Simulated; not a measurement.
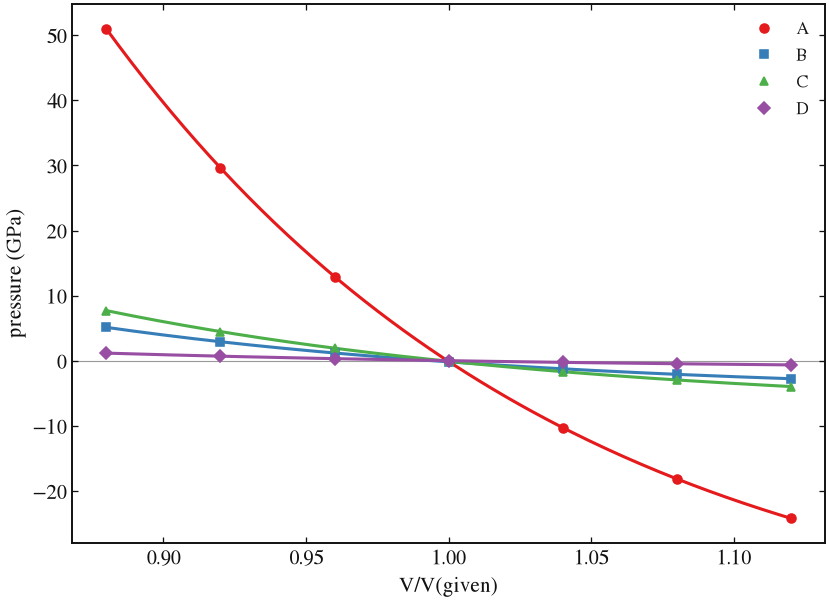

The plot gives the computed pressure against V/V(given), with one curve for each element, for Ir, Na, Pb and Sb (all in space group P6_3/mmc (No. 194)). The labels are replaced by letters.

Computed with an electronic-structure code: plane-wave DFT, scalar-relativistic PAW made under PBE with cores redone for the functional, no dispersion; the given relaxed cell is scaled uniformly, energy at zero smearing counts from the unscaled cell, pressure at the given Fermi-Dirac smearing is positive in compression. Level: BLYP, no spin polarisation.

- wave cutoff: 420 eV
- smearing width: 0.1 eV

> Which letter stands for which compound?

A: Ir; B: Pb; C: Sb; D: Na.

Cost: 28 timed runs behind this (BLYP equation of state) took 1.1 to 2.9 s of wall time each (median 2.1 s), on 2 threads of Arm Neoverse V1 (where recorded). Some shared hosts; development build.
